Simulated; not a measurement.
```xyz
6
Lattice="2.1605 -2.1605 0.0000 2.1605 2.1605 0.0000 0.0000 0.0000 4.4506" Properties=species:S:1:pos:R:3 pbc="T T T"
C     0.0000    0.0000    0.0000
C     2.1605    0.0000    2.2253
Be    1.0802    1.0802    1.1127
Be    1.0802   -1.0802    3.3380
Be    1.0802   -1.0802    1.1127
Be    1.0802    1.0802    3.3380
```

Space group I4/mmm; started from the antifluorite prototype, which need not be the ambient phase; changed on purpose from its base cell (uniaxial z strain +3.0%); computed pressure about −8 GPa in this cell.

These are results of DFT, HSE06, plane waves, PAW, not measurements.

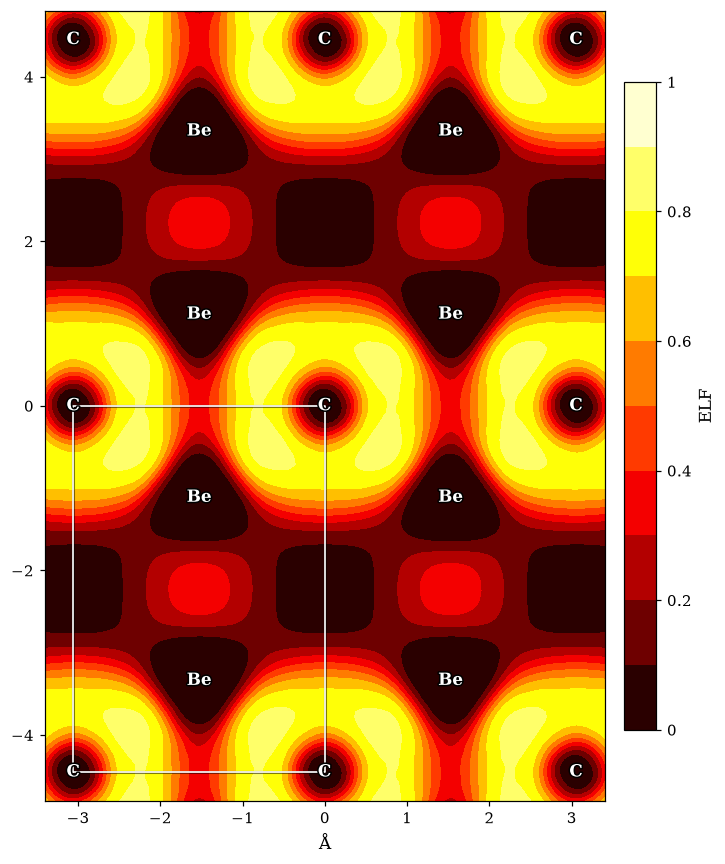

Be2C. ELF on the (100) plane of the conventional cell.

### Describe what can be read from this map.

Atoms in the plane: C and Be. Be–C (1.89 Å): the ELF peaks at about 0.85 in the valence shell of C, 0.9 Å from its nucleus, and is about 0.85 at the midpoint.

Timing: the HSE06 single point behind this (3 atoms in its input) took 16 s of wall time on 4 threads of Arm Neoverse V1, with a peak memory of 0.94 GiB. The host was shared, and the program was a development build.
